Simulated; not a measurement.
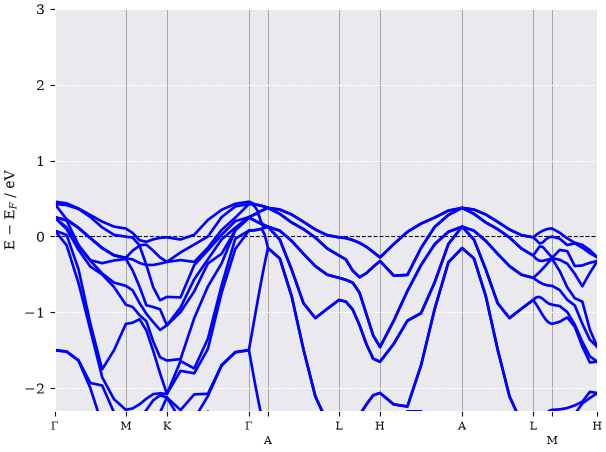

Band structure. Energies are counted from the Fermi level. The path runs straight from each named point to the next. The path has few k points, so lines between them are rough.

Question: Which Bravais lattice do the labels of the path belong to?

Answer: A hexagonal (primitive) lattice: the path Γ–M–K–Γ–A–L–H–A–L–M–H runs through the special points of its Brillouin zone.

Calculation on F, space group P6_3/mmc, 4 atoms in the cell, a structure borrowed from another compound; a = 2.53 Å, b = 2.53 Å, c = 8.19 Å, α = 90.00°, β = 90.00°, γ = 60.00°.

Level of theory: DFT with PBE, PAW plane waves, no spin polarisation, 15×15×4 k mesh, 420 eV cutoff, Fermi-Dirac smearing of 0.066 eV.

Question: Is there a gap at the Fermi level?

Answer: A metal: bands cross the Fermi level along this path.

The structure was built from a prototype or by substitution, so it need not be a known phase.

The run behind this (4 atoms in its input) took 12 s of wall time on one thread (processor not recorded). The program was a development build.
